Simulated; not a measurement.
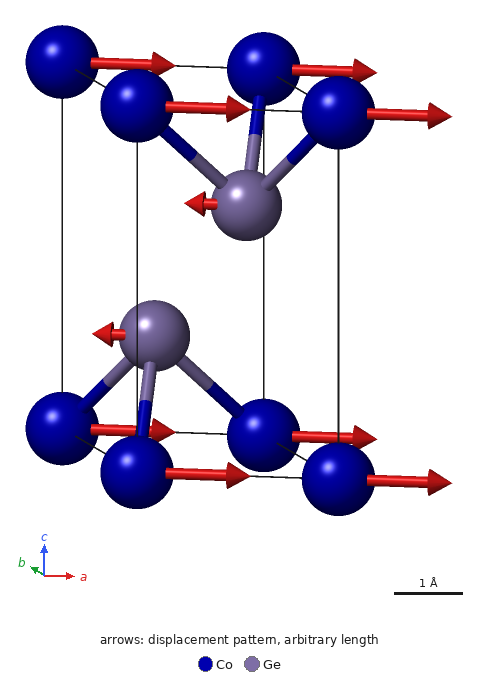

One vibrational mode of crystalline CoGe$_{2}$ (a generated structure) at the zone centre. The red arrows give the relative displacements of the atoms. The picture is a ball-and-stick view of the cell of the calculation, seen slightly off an axis.

The calculation used DFT PBE, scalar-relativistic, plane waves, PAW.

Input file:
```yaml
crystal:
  lattice:
    - [3.0309722536, 0.0, 0.0]
    - [-1.5154861268, 2.6248989698, 0.0]
    - [0.0, 0.0, 5.6099630182]
  atoms:
    - { symbol: Co, position: [0.0, 0.0, 0.0] }
    - { symbol: Ge, position: [0.6666666667, 0.3333333333, 0.7011686597] }
    - { symbol: Ge, position: [0.3333333333, 0.6666666667, 0.2988313403] }
basis:
  ecutwfc: 420
kpoints:
  mp_grid: { grid: [18, 18, 8] }
hamiltonian:
  xc: pbe
scf:
  occupations: { method: fermi_dirac, width: 0.15 }
output:
  eigenvalues: true
phonons:
  method: dfpt
  eigenvectors: true
```

Command:
```bash
dft run input.yaml --threads 1 --pin off --max-ram 2560MiB --backend cpu --events-out ev --progress --plain --runs-dir out
```

The frequencies depend somewhat on the k-mesh and the smearing.

### What mode is this, and where does it lie in the spectrum?

This is the E_u mode (doubly degenerate; one member of the set is drawn) at 21.7 meV, optical level 2 of 4, counted from below, infrared-active by symmetry. The Co sublattice moves against the Ge sublattice, along a; the kinetic energy is shared as Co 71 %, Ge 29 %. In this calculation the crystal has no gap, so free carriers would screen its infrared response.

The PBE phonon run behind this needed 5.3 min on one thread of AMD EPYC 9R45 (Zen 5), with a peak memory of 2.2 GiB. The host was shared with other jobs. The program was a development build.
